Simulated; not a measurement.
Geometry relaxation of B$_{9}$N$_{10}$O (part 2 of 2)

Continued. System: B$_{9}$N$_{10}$O (slab, 20 atoms in the cell). Method: DFT PBE-D3(BJ), scalar-relativistic, plane waves, PAW, spin-polarised; cutoff 420 eV, 2×2×1 k-mesh, Fermi–Dirac smearing of 0.05 eV, collinear spins. It belongs to a series of runs on one base structure; here: end point A relaxed.

Geometry of the input (Å; fractional positions):
```
7.5300  0.0000  0.0000
-3.7650  6.5212  0.0000
0.0000  0.0000  12.0000
B  0.0000  0.0000  0.0833
N  0.2222  0.1111  0.0833
B  0.0000  0.3333  0.0833
N  0.2222  0.4444  0.0833
B  0.0000  0.6667  0.0833
N  0.2222  0.7778  0.0833
B  0.3333  0.0000  0.0833
N  0.5556  0.1111  0.0833
B  0.3333  0.3333  0.0833
N  0.5556  0.4444  0.0833
B  0.3333  0.6667  0.0833
N  0.5556  0.7778  0.0833
B  0.6667  0.0000  0.0833
N  0.8889  0.1111  0.0833
B  0.6667  0.3333  0.0833
N  0.8889  0.4444  0.0833
B  0.6667  0.6667  0.0833
N  0.8889  0.7778  0.0833
N  0.8460  0.6933  0.1950
O  0.8460  0.6933  0.2933
```

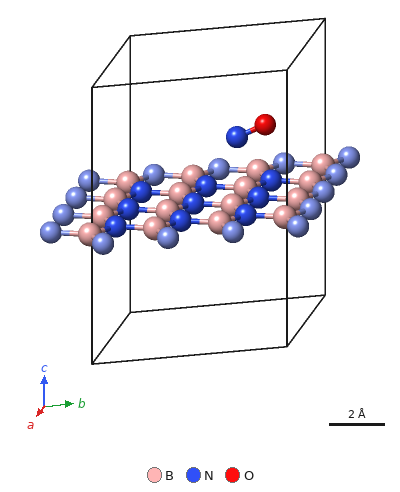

Fig. 1: The geometry at step 17 of the log (ball-and-stick view of the cell of the calculation, with the vacuum cut short, seen slightly off an axis; neighbours outside the cell are drawn fainter).

**Output, continued**
```
relax step   9: F+E_penalty+E_count = -5831.43171247 eV  Δ(F+E_penalty+E_count) = -2.964e-2 eV  max|allowed force component| = 4.372e-2 eV/Å  Δτ_max = 0.2000 Å  (8 SCF iters, dr2 threshold 6.60e-5 eV, accepted)
preconditioner: auto → Resta (q_TF=auto, 1.968 Å⁻¹)  ε∞=2.0  [insulator: Δε(μ)=0.346 eV  Ē_g=13.694 eV  σ=0.050 eV  W_gap=0.94  n_scr=72 (ndim 8)  ℏωp=13.8 eV  f_vac=0.635  D(μ)=1.10/eV (n_scr^D=2)  ε∞_Penn≈2.0  vacuum switching on, ρ_ref=1.4e-2 e/Å³]
spin=Collinear: Resta preconditioning applied to the charge; magnetization (m = ρ↑ − ρ↓) channel mixes plain (no charge-response kernel on spin).
relax step  10: F+E_penalty+E_count = -5831.43171490 eV  Δ(F+E_penalty+E_count) = -2.424e-6 eV  max|allowed force component| = 4.282e-2 eV/Å  Δτ_max = 0.0000 Å  (7 SCF iters, accepted)
preconditioner: auto → Resta (q_TF=auto, 1.968 Å⁻¹)  ε∞=2.0  [insulator: Δε(μ)=0.337 eV  Ē_g=13.688 eV  σ=0.050 eV  W_gap=0.93  n_scr=72 (ndim 8)  ℏωp=13.8 eV  f_vac=0.633  D(μ)=1.20/eV (n_scr^D=2)  ε∞_Penn≈2.0  vacuum switching on, ρ_ref=1.4e-2 e/Å³]
spin=Collinear: Resta preconditioning applied to the charge; magnetization (m = ρ↑ − ρ↓) channel mixes plain (no charge-response kernel on spin).
relax step  11: F+E_penalty+E_count = -5831.43677591 eV  Δ(F+E_penalty+E_count) = -5.061e-3 eV  max|allowed force component| = 5.997e-2 eV/Å  Δτ_max = 0.1043 Å  (12 SCF iters, accepted)
preconditioner: auto → Resta (q_TF=auto, 1.968 Å⁻¹)  ε∞=2.0  [insulator: Δε(μ)=0.325 eV  Ē_g=13.690 eV  σ=0.050 eV  W_gap=0.93  n_scr=72 (ndim 8)  ℏωp=13.8 eV  f_vac=0.633  D(μ)=1.34/eV (n_scr^D=2)  ε∞_Penn≈2.0  vacuum switching on, ρ_ref=1.4e-2 e/Å³]
spin=Collinear: Resta preconditioning applied to the charge; magnetization (m = ρ↑ − ρ↓) channel mixes plain (no charge-response kernel on spin).
relax step  12: F+E_penalty+E_count = -5831.43819306 eV  Δ(F+E_penalty+E_count) = -1.417e-3 eV  max|allowed force component| = 1.557e-2 eV/Å  Δτ_max = 0.0565 Å  (9 SCF iters, dr2 threshold 3.45e-6 eV, accepted)
preconditioner: auto → Resta (q_TF=auto, 1.968 Å⁻¹)  ε∞=2.0  [insulator: Δε(μ)=0.318 eV  Ē_g=13.685 eV  σ=0.050 eV  W_gap=0.92  n_scr=72 (ndim 8)  ℏωp=13.8 eV  f_vac=0.633  D(μ)=1.44/eV (n_scr^D=2)  ε∞_Penn≈2.0  vacuum switching on, ρ_ref=1.4e-2 e/Å³]
spin=Collinear: Resta preconditioning applied to the charge; magnetization (m = ρ↑ − ρ↓) channel mixes plain (no charge-response kernel on spin).
relax step  13: F+E_penalty+E_count = -5831.43819314 eV  Δ(F+E_penalty+E_count) = -8.737e-8 eV  max|allowed force component| = 1.529e-2 eV/Å  Δτ_max = 0.0000 Å  (5 SCF iters, accepted)
preconditioner: auto → Resta (q_TF=auto, 1.968 Å⁻¹)  ε∞=2.0  [insulator: Δε(μ)=0.323 eV  Ē_g=13.685 eV  σ=0.050 eV  W_gap=0.92  n_scr=72 (ndim 8)  ℏωp=13.8 eV  f_vac=0.632  D(μ)=1.37/eV (n_scr^D=2)  ε∞_Penn≈2.0  vacuum switching on, ρ_ref=1.4e-2 e/Å³]
spin=Collinear: Resta preconditioning applied to the charge; magnetization (m = ρ↑ − ρ↓) channel mixes plain (no charge-response kernel on spin).
relax step  14: F+E_penalty+E_count = -5831.43913795 eV  Δ(F+E_penalty+E_count) = -9.448e-4 eV  max|allowed force component| = 5.795e-2 eV/Å  Δτ_max = 0.1067 Å  (12 SCF iters, accepted)
preconditioner: auto → Resta (q_TF=auto, 1.968 Å⁻¹)  ε∞=2.0  [insulator: Δε(μ)=0.328 eV  Ē_g=13.688 eV  σ=0.050 eV  W_gap=0.93  n_scr=72 (ndim 8)  ℏωp=13.8 eV  f_vac=0.632  D(μ)=1.31/eV (n_scr^D=2)  ε∞_Penn≈2.0  vacuum switching on, ρ_ref=1.4e-2 e/Å³]
spin=Collinear: Resta preconditioning applied to the charge; magnetization (m = ρ↑ − ρ↓) channel mixes plain (no charge-response kernel on spin).
relax step  15: F+E_penalty+E_count = -5831.43935578 eV  Δ(F+E_penalty+E_count) = -2.178e-4 eV  max|allowed force component| = 2.336e-1 eV/Å  Δτ_max = 0.1167 Å  (9 SCF iters, dr2 threshold 3.24e-6 eV, accepted)
preconditioner: auto → Resta (q_TF=auto, 1.968 Å⁻¹)  ε∞=2.0  [insulator: Δε(μ)=0.323 eV  Ē_g=13.690 eV  σ=0.050 eV  W_gap=0.92  n_scr=72 (ndim 8)  ℏωp=13.8 eV  f_vac=0.632  D(μ)=1.37/eV (n_scr^D=2)  ε∞_Penn≈2.0  vacuum switching on, ρ_ref=1.4e-2 e/Å³]
spin=Collinear: Resta preconditioning applied to the charge; magnetization (m = ρ↑ − ρ↓) channel mixes plain (no charge-response kernel on spin).
relax step  16: F+E_penalty+E_count = -5831.43973440 eV  Δ(F+E_penalty+E_count) = -3.786e-4 eV  max|allowed force component| = 1.201e-1 eV/Å  Δτ_max = 0.0221 Å  (5 SCF iters, dr2 threshold 5.46e-5 eV, accepted)
preconditioner: auto → Resta (q_TF=auto, 1.968 Å⁻¹)  ε∞=2.0  [insulator: Δε(μ)=0.322 eV  Ē_g=13.690 eV  σ=0.050 eV  W_gap=0.92  n_scr=72 (ndim 8)  ℏωp=13.8 eV  f_vac=0.632  D(μ)=1.38/eV (n_scr^D=2)  ε∞_Penn≈2.0  vacuum switching on, ρ_ref=1.4e-2 e/Å³]
spin=Collinear: Resta preconditioning applied to the charge; magnetization (m = ρ↑ − ρ↓) channel mixes plain (no charge-response kernel on spin).
relax step  17: F+E_penalty+E_count = -5831.43989773 eV  Δ(F+E_penalty+E_count) = -1.633e-4 eV  max|allowed force component| = 2.517e-2 eV/Å  Δτ_max = 0.0175 Å  (6 SCF iters, dr2 threshold 3.81e-6 eV, accepted)
preconditioner: auto → Resta (q_TF=auto, 1.968 Å⁻¹)  ε∞=2.0  [insulator: Δε(μ)=0.321 eV  Ē_g=13.687 eV  σ=0.050 eV  W_gap=0.92  n_scr=72 (ndim 8)  ℏωp=13.8 eV  f_vac=0.632  D(μ)=1.40/eV (n_scr^D=2)  ε∞_Penn≈2.0  vacuum switching on, ρ_ref=1.4e-2 e/Å³]
spin=Collinear: Resta preconditioning applied to the charge; magnetization (m = ρ↑ − ρ↓) channel mixes plain (no charge-response kernel on spin).
relax step  18: F+E_penalty+E_count = -5831.43989778 eV  Δ(F+E_penalty+E_count) = -4.601e-8 eV  max|allowed force component| = 2.513e-2 eV/Å  Δτ_max = 0.0000 Å  (6 SCF iters, accepted)
preconditioner: auto → Resta (q_TF=auto, 1.968 Å⁻¹)  ε∞=2.0  [insulator: Δε(μ)=0.326 eV  Ē_g=13.696 eV  σ=0.050 eV  W_gap=0.93  n_scr=72 (ndim 8)  ℏωp=13.8 eV  f_vac=0.632  D(μ)=1.33/eV (n_scr^D=2)  ε∞_Penn≈2.0  vacuum switching on, ρ_ref=1.4e-2 e/Å³]
spin=Collinear: Resta preconditioning applied to the charge; magnetization (m = ρ↑ − ρ↓) channel mixes plain (no charge-response kernel on spin).
relax step  19: F+E_penalty+E_count = -5831.43997095 eV  Δ(F+E_penalty+E_count) = -7.317e-5 eV  max|allowed force component| = 9.352e-3 eV/Å  Δτ_max = 0.0360 Å  (10 SCF iters, accepted)
Magnetization: 1.0000 μB (42.0000 up, 41.0000 down)
Absolute magnetization: 1.0382 μB (∫|ρ↑−ρ↓|, with the PAW one-centre terms)
Spin contamination: 0.0023 ħ² per cell (⟨S²⟩ above its minimum at these occupations)
Per-site moments (μB) at R_I (Å): [(3.2024119503719126e-5, 0.597303419354532), (-9.65435149597089e-5, 0.597303419354532), (2.4826229581203053e-5, 0.5975777487580609), (4.620940519200141e-5, 0.5976664896268142), (1.3816671632321118e-5, 0.597311226449676), (0.0004992535830271133, 0.597503158800256), (1.4104952945171457e-5, 0.5976892572804056), (-2.2743445003118412e-5, 0.5976817955089634), (2.8444107067756917e-5, 0.597558159460949), (0.0007565179076731972, 0.5973016984875378), (2.2721264504618808e-5, 0.5977034260999643), (0.0005062351524321036, 0.5975182883227255), (1.4541556876189408e-5, 0.5976817955089634), (-0.00010585951644091844, 0.5973154611255508), (-3.621344790612503e-5, 0.5977066350924986), (0.0006464862824505263, 0.597311226449676), (1.613602877406258e-5, 0.5973016984875378), (-0.0012448402561886214, 0.5982848014481572), (0.2439893896967229, 0.47758505286182373), (0.17498140469567464, 0.47758505286182373)]
Free energy (F): -5831.439971 eV
Harris-Foulkes:  -5831.439971 eV  (|F-HF|=1.42e-9)
Internal energy: -5831.424703 eV  (E = F + TS)
E sigma→0 (E₀):  -5831.432337 eV
Entropy (-TS):   -0.015268 eV (-0.763 meV/atom)
Fermi energy:    -1.031163 eV
--- Per-component energies (eV) ---
  E_band       = -836.306363
[...]
  E_kinetic    = 1942.100528
  E_local      = -17202.220032  (includes V_loc(G=0)·N_el)
  E_nonlocal   = 615.918546
  E_hartree    = 7629.082324
  E_xc         = -957.224804
  E_vxc        = -1191.008033  (∫ρ·V_xc dr)
  E_paw        = -2145.575857  (= ΣΔE_a)
  E_vpaw       = -259.264283  (= ΣTr[D̂ρ^β])
  E_aug_tail   = 0.003366  (compensation charges beyond the density's cutoff)
  E_ewald      = 4288.016605
  E_disp       = -1.525378  (pairwise vdW)
  E_smearing   = -0.015268  (= −TS)
  E_closure    = -0.000000  (closes the sum)
  Σ components = -5831.439971   (vs F -5831.439971, Δ=0.00e0)
--- Forces (eV/Å), atoms counted from 1 ---
  atom   1  B      0.00006261    -0.00033518    -0.00042317
  atom   2  N     -0.00014181     0.00024333     0.00064442
  atom   3  B     -0.00051739     0.00025585    -0.00032226
  atom   4  N      0.00013068    -0.00219180     0.00105089
  atom   5  B     -0.00141738    -0.00028366     0.00039519
  atom   6  N     -0.00171753    -0.00009947     0.00050861
  atom   7  B      0.00061583    -0.00095502     0.00016190
  atom   8  N      0.00005084     0.00081408    -0.00045345
  atom   9  B      0.00031751     0.00001312    -0.00024466
  atom  10  N      0.00070962     0.00052533    -0.00024424
  atom  11  B     -0.00002757     0.00233978    -0.00049408
  atom  12  N      0.00183562     0.00003040     0.00009949
  atom  13  B     -0.00051234    -0.00093411     0.00001017
  atom  14  N      0.00016879     0.00014523     0.00067974
  atom  15  B      0.00022924    -0.00230219     0.00022724
  atom  16  N     -0.00057931     0.00023952     0.00032322
  atom  17  B      0.00173364     0.00012669     0.00067641
  atom  18  N     -0.00022237     0.00238080    -0.00231784
  atom  19  N      0.00020260    -0.00935160    -0.00221150
  atom  20  O     -0.00092138     0.00935289     0.00192556
  max |Σ_I F_I| component: 1.40e-5 eV/Å
--- Relaxed structure (19 steps of the walk, 19 accepted, 0 SCFs on fresh bases) ---
  F+E_penalty+E_count = -5831.43997095 eV   max|allowed force component| = 9.352e-3 eV/Å
  atoms:
    - { symbol: B, position: [-0.005192640768588492, -0.011594999307300709, 0.07252762815771845] }
    - { symbol: N, position: [0.21685248453475142, 0.09923029801980539, 0.07304378330803987] }
    - { symbol: B, position: [-0.005294246332471109, 0.3215622521825948, 0.0732223369153047] }
    - { symbol: N, position: [0.21688796998530005, 0.43258071917495905, 0.0732630218648036] }
    - { symbol: B, position: [-0.005208012691213626, 0.6546336726884245, 0.07315734641757929] }
    - { symbol: N, position: [0.21691326197403016, 0.7659166726352211, 0.07327390072698729] }
    - { symbol: B, position: [0.32804326665169503, -0.01188474693554076, 0.07329125930699631] }
    - { symbol: N, position: [0.5502338442145918, 0.09926724842788066, 0.07341749270426355] }
    - { symbol: B, position: [0.32805313901542943, 0.32155764259911335, 0.0731792256657247] }
    - { symbol: N, position: [0.5501946282852583, 0.43257251170968986, 0.07292972985234253] }
    - { symbol: B, position: [0.32798511667784613, 0.6547765644739337, 0.07339760131544076] }
    - { symbol: N, position: [0.5502016207843738, 0.7659151788409803, 0.0733014273887642] }
    - { symbol: B, position: [0.6612670834445716, -0.011887369137165617, 0.07332380903188873] }
    - { symbol: N, position: [0.8835793849709651, 0.09922617995374201, 0.07309705726850907] }
    - { symbol: B, position: [0.6613732999506873, 0.3215547571902037, 0.07323780870995222] }
    - { symbol: N, position: [0.8835784729235852, 0.4325838086007967, 0.07299044339444291] }
    - { symbol: B, position: [0.6610319358323784, 0.6546186837358249, 0.07314869900200476] }
    - { symbol: N, position: [0.8835943003483158, 0.7659931625745978, 0.07271632956555646] }
    - { symbol: N, position: [0.8568712872704793, 0.7200522006660983, 0.31504258357833304] }
    - { symbol: O, position: [0.9310171029280132, 0.8799886619061402, 0.35677121582534743] }
```

**Trajectory as extended XYZ (Å, eV, eV/Å), 5 of the 19 frames kept, from step=1 to step=19**
```
20
Lattice="7.5300 0.0000 0.0000 -3.7650 6.5212 0.0000 0.0000 0.0000 12.0000" Properties=species:S:1:pos:R:3:forces:R:3 step=1 energy=-5825.66217
B     0.0000    0.0000    1.0000    0.0184   1.9250  -1.2158
N     1.2550    0.7246    1.0000   -0.0940  -0.3648   0.2468
B    -1.2550    2.1737    1.0000   -0.1573   0.2358  -0.0125
N     0.0000    2.8983    1.0000   -0.0140   0.0700  -0.0061
B    -2.5100    4.3474    1.0000    1.9674  -1.7558   0.9656
N    -1.2550    5.0720    1.0000   -0.2685   0.1707  -0.0879
B     2.5100    0.0000    1.0000    0.1560   0.1493  -0.0114
N     3.7650    0.7246    1.0000    0.0031  -0.1315   0.0179
B     1.2550    2.1737    1.0000    0.1939   0.2457  -0.0196
N     2.5100    2.8983    1.0000   -0.3335  -0.7395  -1.1374
B     0.0000    4.3474    1.0000    0.0108  -0.2541   0.0785
N     1.2550    5.0720    1.0000    0.2394   0.1866  -0.0997
B     5.0200    0.0000    1.0000   -0.1639   0.1346  -0.0132
N     6.2750    0.7246    1.0000    0.0923  -0.3540   0.2412
B     3.7650    2.1737    1.0000   -0.0265  -0.0101  -0.0890
N     5.0200    2.8983    1.0000    0.3129  -0.6676  -1.0864
B     2.5100    4.3474    1.0000   -1.9141  -1.7834   1.0975
N     3.7650    5.0720    1.0000    0.1026   7.1695  -5.3093
N     3.7599    4.5213    2.3400   -0.1934  -8.4432   1.3782
O     3.7599    4.5213    3.5200    0.0683   4.2166   5.0624
20
Lattice="7.5300 0.0000 0.0000 -3.7650 6.5212 0.0000 0.0000 0.0000 12.0000" Properties=species:S:1:pos:R:3:forces:R:3 step=5 energy=-5830.89478
B     0.0005    0.0150    0.8901   -0.0016  -0.2215   0.0344
N     1.2573    0.7197    0.9384    0.0032  -0.0289  -0.0324
B    -1.2564    2.1688    0.9420    0.0173  -0.0071  -0.0390
N     0.0002    2.8899    0.9725    0.0034   0.0177   0.0125
B    -2.5094    4.3310    0.9612    0.0725   0.2006  -0.5340
N    -1.2572    5.0596    1.0233    0.0071   0.0318  -0.0572
B     2.5104   -0.0127    0.9819   -0.0377  -0.0164  -0.0269
N     3.7654    0.7096    0.9703   -0.0023   0.0237  -0.0238
B     1.2570    2.1687    0.9414   -0.0228  -0.0065  -0.0359
N     2.5103    2.8830    0.8958    0.0249   0.0215   0.0124
B     0.0004    4.3387    1.0169    0.0000  -0.0443  -0.0011
N     1.2578    5.0597    1.0274    0.0021   0.0284  -0.0486
B     5.0204   -0.0127    0.9836    0.0370  -0.0152  -0.0256
N     6.2735    0.7197    0.9394   -0.0008  -0.0313  -0.0281
B     3.7651    2.1578    0.9140    0.0022   0.0281  -0.0795
N     5.0201    2.8833    0.8962   -0.0209   0.0113   0.0003
B     2.5105    4.3309    0.9683   -0.0702   0.1981  -0.5806
N     3.7657    5.0821    0.8209   -0.0105  -0.2567   0.0837
N     3.7574    4.2510    2.9022   -0.0029   1.1658   3.2350
O     3.7560    4.9475    3.8742    0.0000  -1.0992  -1.8661
20
Lattice="7.5300 0.0000 0.0000 -3.7650 6.5212 0.0000 0.0000 0.0000 12.0000" Properties=species:S:1:pos:R:3:forces:R:3 step=10 energy=-5831.43171
B     0.0025   -0.0373    0.8808    0.0005   0.0136  -0.0185
N     1.2570    0.6857    0.8874   -0.0003   0.0014   0.0050
B    -1.2525    2.1358    0.8839   -0.0039  -0.0008  -0.0080
N     0.0025    2.8598    0.8881   -0.0027  -0.0047   0.0065
B    -2.5053    4.3076    0.8810    0.0099  -0.0180  -0.0275
N    -1.2522    5.0340    0.8923   -0.0033  -0.0106   0.0005
B     2.5130   -0.0381    0.8924    0.0081  -0.0022  -0.0054
N     3.7675    0.6871    0.8936    0.0003  -0.0019  -0.0110
B     1.2575    2.1358    0.8844    0.0043  -0.0013  -0.0103
N     2.5119    2.8598    0.8708   -0.0028  -0.0005   0.0160
B     0.0025    4.3086    0.8937    0.0017   0.0178  -0.0173
N     1.2571    5.0340    0.8927    0.0014  -0.0080  -0.0005
B     5.0220   -0.0381    0.8928   -0.0088  -0.0046  -0.0089
N     6.2780    0.6857    0.8875   -0.0002   0.0034   0.0051
B     3.7675    2.1371    0.8794   -0.0009  -0.0282  -0.0083
N     5.0231    2.8598    0.8698    0.0044   0.0007   0.0221
B     2.5103    4.3076    0.8817   -0.0107  -0.0173  -0.0281
N     3.7675    5.0329    0.8722    0.0007   0.0379   0.0277
N     3.7295    4.3950    3.6319    0.0029  -0.0058   0.0428
O     3.7455    5.3381    4.3036   -0.0009   0.0290   0.0181
20
Lattice="7.5300 0.0000 0.0000 -3.7650 6.5212 0.0000 0.0000 0.0000 12.0000" Properties=species:S:1:pos:R:3:forces:R:3 step=15 energy=-5831.43936
B     0.0035   -0.0700    0.8698    0.0000  -0.0053   0.0040
N     1.2584    0.6523    0.8747   -0.0028   0.0029  -0.0014
B    -1.2518    2.1022    0.8758   -0.0007  -0.0046   0.0025
N     0.0034    2.8260    0.8761   -0.0002   0.0038  -0.0011
B    -2.5055    4.2739    0.8769    0.0032   0.0033  -0.0050
N    -1.2517    4.9995    0.8769    0.0052  -0.0017   0.0012
B     2.5137   -0.0728    0.8764    0.0024   0.0065  -0.0002
N     3.7684    0.6519    0.8761    0.0003  -0.0022   0.0063
B     1.2586    2.1022    0.8751    0.0016  -0.0042   0.0030
N     2.5135    2.8258    0.8722   -0.0014   0.0012   0.0020
B     0.0034    4.2751    0.8775    0.0001  -0.0062   0.0041
N     1.2586    4.9995    0.8769   -0.0051  -0.0016   0.0008
B     5.0232   -0.0728    0.8767   -0.0032   0.0064   0.0007
N     6.2785    0.6523    0.8752    0.0033   0.0029  -0.0014
B     3.7684    2.1012    0.8756   -0.0003   0.0083  -0.0021
N     5.0233    2.8259    0.8734    0.0018   0.0010   0.0008
B     2.5124    4.2739    0.8764   -0.0042   0.0022  -0.0042
N     3.7684    5.0009    0.8734    0.0007  -0.0181  -0.0006
N     3.7493    4.6496    3.8007   -0.0094   0.2336   0.0994
O     3.7088    5.6944    4.3041    0.0086  -0.2282  -0.1085
20
Lattice="7.5300 0.0000 0.0000 -3.7650 6.5212 0.0000 0.0000 0.0000 12.0000" Properties=species:S:1:pos:R:3:forces:R:3 step=19 energy=-5831.43997
B     0.0046   -0.0756    0.8703    0.0001  -0.0003  -0.0004
N     1.2593    0.6471    0.8765   -0.0001   0.0002   0.0006
B    -1.2505    2.0970    0.8787   -0.0005   0.0003  -0.0003
N     0.0045    2.8209    0.8792    0.0001  -0.0022   0.0011
B    -2.5039    4.2690    0.8779   -0.0014  -0.0003   0.0004
N    -1.2503    4.9947    0.8793   -0.0017  -0.0001   0.0005
B     2.5149   -0.0775    0.8795    0.0006  -0.0010   0.0002
N     3.7695    0.6473    0.8810    0.0001   0.0008  -0.0005
B     1.2596    2.0969    0.8782    0.0003   0.0000  -0.0002
N     2.5143    2.8209    0.8752    0.0007   0.0005  -0.0002
B     0.0045    4.2699    0.8808    0.0000   0.0023  -0.0005
N     1.2593    4.9947    0.8796    0.0018   0.0000   0.0001
B     5.0241   -0.0775    0.8799   -0.0005  -0.0009   0.0000
N     6.2798    0.6471    0.8772    0.0002   0.0001   0.0007
B     3.7695    2.0969    0.8789    0.0002  -0.0023   0.0002
N     5.0247    2.8210    0.8759   -0.0006   0.0002   0.0003
B     2.5129    4.2689    0.8778    0.0017   0.0001   0.0007
N     3.7695    4.9952    0.8726   -0.0002   0.0024  -0.0023
N     3.7412    4.6956    3.7805    0.0002  -0.0094  -0.0022
O     3.6974    5.7386    4.2813   -0.0009   0.0094   0.0019
```

**Key numbers**

| quantity | value |
| --- | --- |
| outcome | converged |
| electrons treated | 83 |
| free energy | −5831.4400 eV |
| Fermi energy | −1.031 eV |
| net moment of the cell | 1.00 μB |
| integrated absolute moment | 1.04 μB |
| final volume | 589.25 Å³ |
| largest force (length of the vector) at the end | 0.010 eV/Å |
| hardware | 2 threads of Arm Neoverse V2, 24 GiB of memory available, shared host |
| wall time | 2.6 min (CPU time 5.2 min) |
| peak memory | 0.99 GiB |
